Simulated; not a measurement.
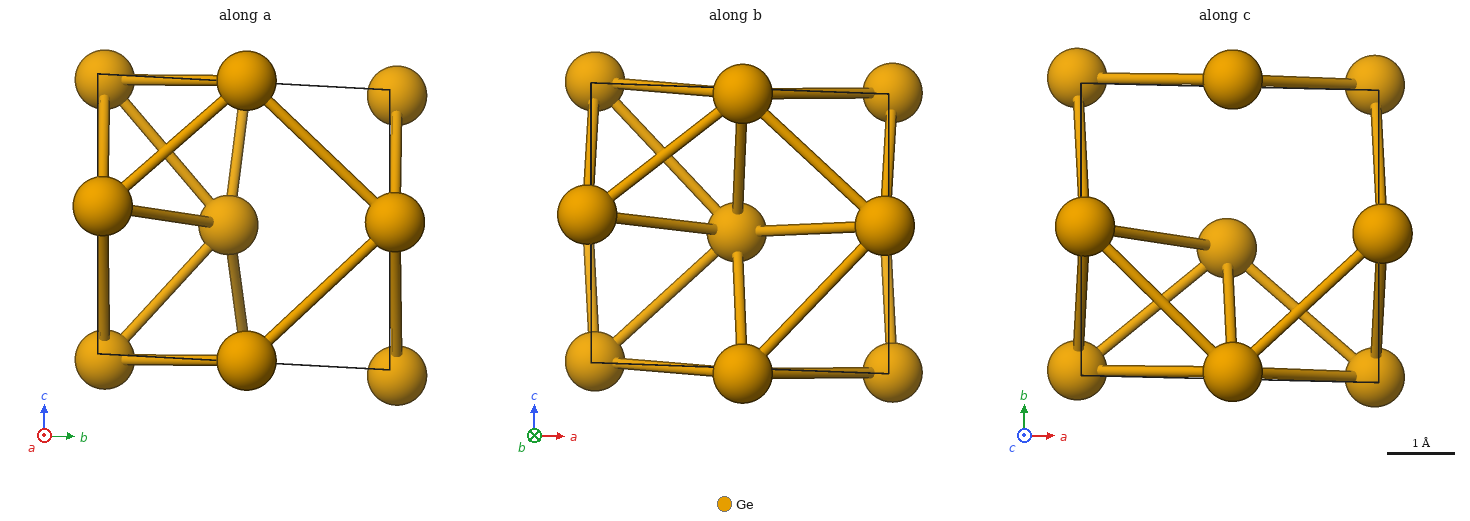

The figure gives a ball-and-stick picture of the atoms, viewed along the a axis, along the b axis and along the c axis. Lines trace the edges of the unit cell.

Lattice parameters: a = 4.453 Å, b = 4.378 Å, c = 4.188 Å, α = 93.09°, β = 92.08°, γ = 91.25°. Put a along x and b in the xy plane.

**Give the structure in the form of a POSCAR file, with free fractional coordinates to two decimals.**

```
Ge
1.0
     4.453    0.000    0.000
    -0.095    4.377    0.000
    -0.152   -0.229    4.179
Ge
4
Direct
  0.49 0.45 0.49
  0.01 0.51 0.00
  0.51 0.02 0.98
  0.99 0.02 0.53
```

The picture shows a generated cell, made by putting these elements into a known structure type (the compound may or may not exist in this form), with the atoms shaken; the geometry isn't optimised. It was run through an electronic-structure code as a DFT input.

Timing: the run behind this (4 atoms in its input) took 32 s (wall time) on one thread (processor not recorded). The program was a development build.
